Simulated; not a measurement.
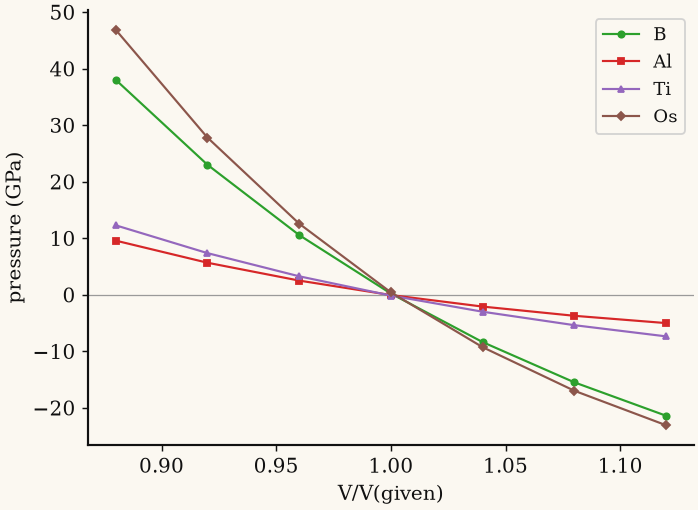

The figure shows the pressure against V/V(given), with one curve for each element, for Al, B, Os and Ti (all in space group Pm-3m (No. 221)).

Method: plane-wave DFT, scalar-relativistic PAW made under PBE with cores redone for the functional, no dispersion; the given relaxed cell is scaled uniformly, energy at zero smearing counts from the unscaled cell, pressure at the given Fermi-Dirac smearing is positive in compression. Level: PBE, no spin polarisation.

- wave cutoff: 420 eV
- smearing width: 0.1 eV

Settings that differ: B: k mesh 19×19×19; Al: k mesh 13×13×13; Ti: k mesh 13×13×13; Os: k mesh 14×14×14; V(given) differs: B 6.69 Å³/atom, Al 20.16 Å³/atom, Ti 18.50 Å³/atom, Os 16.73 Å³/atom.

**Order the curves by fitted bulk modulus, smallest first.**

Al 57, Ti 80, B 234, Os 270 GPa.

**For B: what does the pressure do across the range?**

It falls from 38.06 GPa at V/V(given) 0.88 to −21.38 GPa at 1.12, and changes sign near 1.00.

**For Al: what does the pressure do across the range?**

It falls from 9.60 GPa at V/V(given) 0.88 to −4.99 GPa at 1.12, and changes sign near 1.00.

**For Ti: what does the pressure do across the range?**

It falls from 12.31 GPa at V/V(given) 0.88 to −7.34 GPa at 1.12, and changes sign near 1.00.

Time and hardware: 28 timed runs behind this (PBE equation of state) took 0.9 to 3.6 s of wall time each (median 1.8 s), on one thread of Intel Xeon Platinum 8259CL (Skylake/Cascade Lake). Launch command: `dft run input.yaml --threads 1 --pin off --max-ram 3584MiB --backend cpu --events-out ev --progress --plain --runs-dir out`. The hosts were shared, so the times are rough. The program was a development build.
